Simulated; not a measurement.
```yaml
crystal:
  lattice:
    - [6.28757, 0.00000, 0.00000]
    - [0.00000, 6.28757, 0.00000]
    - [0.00000, 0.00000, 6.28757]
  atoms:
    - { symbol: Zn, position: [0.50000, 0.00000, 0.00000] }
    - { symbol: Zn, position: [0.00000, 0.00000, 0.50000] }
    - { symbol: Zn, position: [0.00000, 0.50000, 0.00000] }
    - { symbol: Cd, position: [0.50000, 0.50000, 0.50000] }
    - { symbol: Te, position: [0.75934, 0.24066, 0.75934] }
    - { symbol: Te, position: [0.75934, 0.75934, 0.24066] }
    - { symbol: Te, position: [0.24066, 0.24066, 0.24066] }
    - { symbol: Te, position: [0.24066, 0.75934, 0.75934] }
```

Space group P-43m; a structure generated by program, which may or may not match a known phase.

These are results of DFT PBE, scalar-relativistic, plane waves, PAW, not measurements.

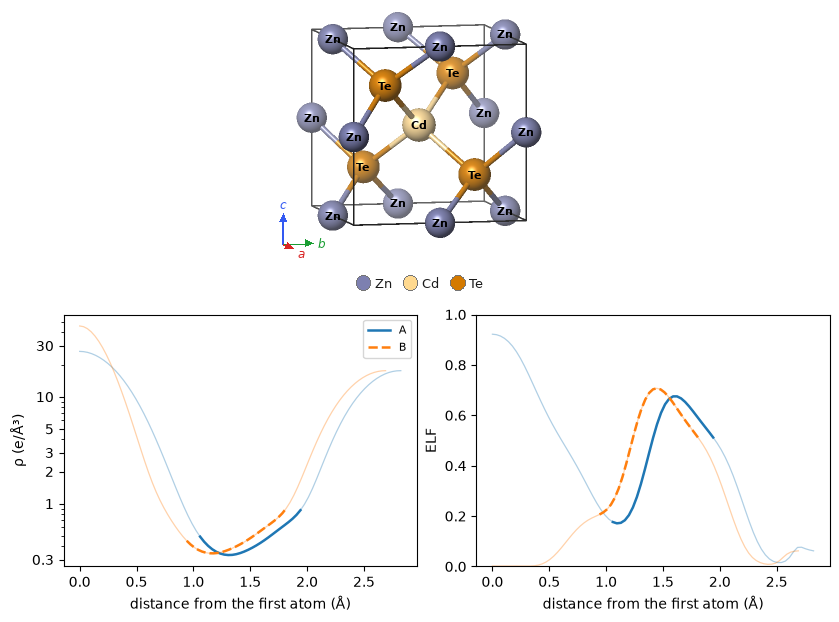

Zn₃CdTe₄. Valence electron density and ELF along straight lines between neighbouring atoms. Thin, pale parts lie inside the atomic spheres. The structure is drawn too.

Core electrons are frozen (PAW), and the valence fields are smoothed inside the atomic spheres.

> Which curve belongs to which contact (Cd–Te and Zn–Te)? The first atom named is at distance zero.

Curve A: Cd–Te (2.82 Å): ρ is about 0.35 e/Å³ halfway; the ELF is about 0.50 at the midpoint. Curve B: Zn–Te (2.69 Å): ρ is about 0.38 e/Å³ halfway, with its minimum of 0.34 e/Å³ about 1.2 Å from Zn; the ELF peaks at about 0.70 in the valence shell of Te, 1.2 Å from its nucleus, and is about 0.65 at the midpoint.

Cost: the PBE cell relaxation behind this (8 atoms in its input) took 12 s of wall time on 4 threads of Arm Neoverse V1, with a peak memory of 0.78 GiB. Command: `dft run input.yaml --threads 4 --pin off --max-ram 8192MiB --backend cpu --events-out ev --progress --plain --runs-dir out`. The host was shared, so the time is rough. The program was a development build.
